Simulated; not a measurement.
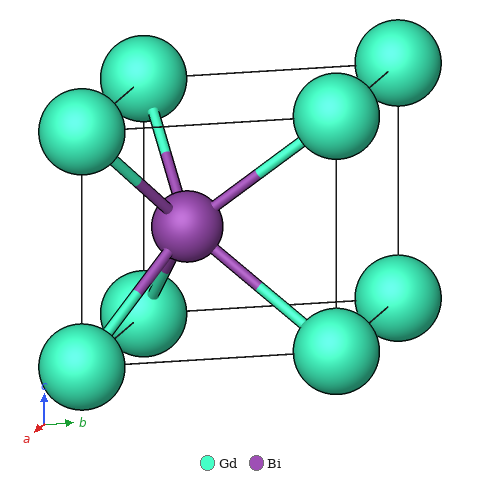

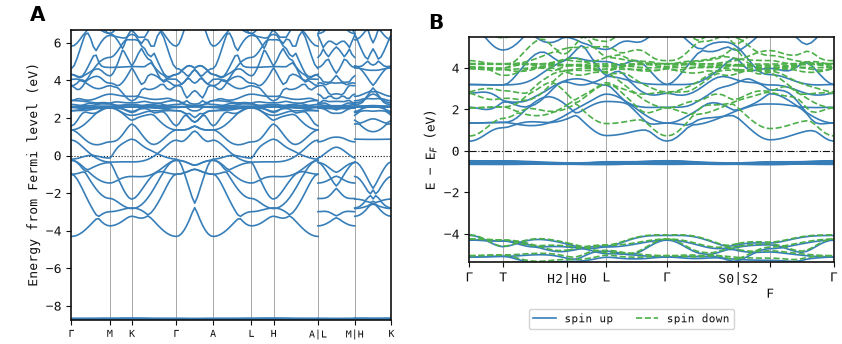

The first picture shows a structure, the second two computed band structures of different materials (energies from the Fermi level, put mid-gap where there is a gap). The structure was calculated with DFT PBE+U, scalar-relativistic, plane waves, PAW, Ueff = 6 eV on Gd f, spin-polarised.

Q: Which plot belongs to the structure shown?

A: A. The structure is GdBi, space group P-6m2 (No. 187), 4 atoms in the cell, WC type, and the calculation gives a metal. The other plot: B is EuBr$_{2}$, space group R-3m (No. 166), 3 atoms in the cell, CdCl2 type (PBE, gap 0.9 eV).

Timing: of two timed runs behind this (inputs of 3 to 4 atoms), the shorter took 85 s of wall time and the longer 3.9 min, on 2 threads of Arm Neoverse V2. The hosts were shared, and the program was a development build.
